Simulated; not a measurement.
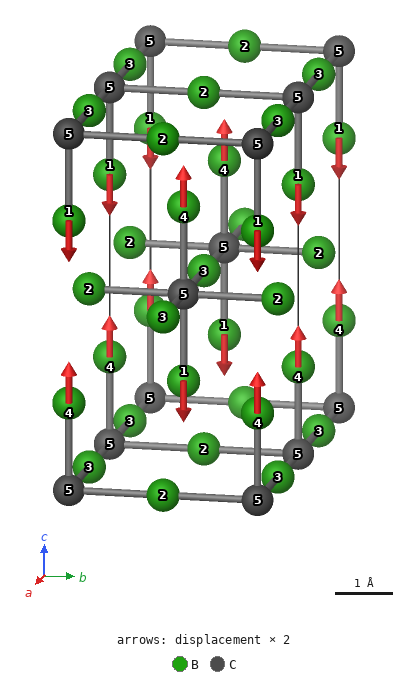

This is a relaxation of a crystal of B₄C (a generated structure, set up in I4/mmm) (coarse preliminary run). The starting structure is drawn; red arrows show the displacements (the part carried along by the change of the cell is left out), 2 times their true length.

A ball-and-stick model of the conventional cell (2 times the calculation's cell), repeated 2 × 1 × 1 with one cell outlined, seen slightly off an axis. Lengths and directions refer to the drawn axes.

These are results of an electronic-structure code, DFT PBE, scalar-relativistic, plane waves, PAW, not measurements.

Input file:
```yaml
crystal:
  lattice:
    - [-1.70757619, 1.70757619, 3.25298257]
    - [1.70757619, -1.70757619, 3.25298257]
    - [1.70757619, 1.70757619, -3.25298257]
  atoms:
    - { symbol: B, position: [0.75560892, 0.75560892, 0.0] }
    - { symbol: B, position: [0.5, 0.0, 0.5] }
    - { symbol: B, position: [0.0, 0.5, 0.5] }
    - { symbol: B, position: [0.24439108, 0.24439108, 0.0] }
    - { symbol: C, position: [0.0, 0.0, 0.0] }
basis:
  ecutwfc: 420
kpoints:
  mp_grid: { grid: [8, 8, 8] }
hamiltonian:
  xc: pbe
scf:
  occupations: { method: gaussian, width: 0.1 }
  lower_state_search: "off"
output:
  forces: true
  stress: true
  eigenvalues: true
relax:
  adjacent_minimum: "off"
  f_tol: 0.04
  max_steps: 70
  cell: { stress_tol: 0.4 }
```

Command:
```bash
dft run input.yaml --threads 1 --pin off --max-ram 2560MiB --backend cpu --events-out ev --progress --plain --runs-dir out
```

What happened in the run?

Answer. The largest moves relative to the cell, 0.38 Å, are those of B1 and B4. B1 goes along −c. C stays in place. The volume changes by −11.0 %, with a = b 3.415 → 3.893 Å (+14.0 %), c 6.506 → 4.455 Å (−31.5 %). Some distances before and after: B1–B4 3.326 → 1.518 Å, B2–B3 3.253 → 2.228 Å, B2–C5 1.708 → 1.946 Å, B1–C5 1.590 → 1.469 Å. New near contacts form: B1–B4 (3.33 → 1.52 Å). The space group stays I4/mmm (No. 139). After 11 accepted moves (15 points after the start) the energy has fallen by 686 meV per atom. Largest force component: 1.1 eV/Å at the start, 0.0022 eV/Å at the end. Pressure: −7.65 GPa at the start and 0.05 GPa at the end. The line search rejected the trial steps at points 7, 10 of the run, counted from 0. At 2 points the geometry stayed and the basis and grid were re-selected for the new cell (energy shift of 8.3 meV per atom at most each time). Cost: 15 s on 1 thread of AMD EPYC 9R45 96-Core Processor (Zen 5) (shared host), peak memory 0.36 GiB.
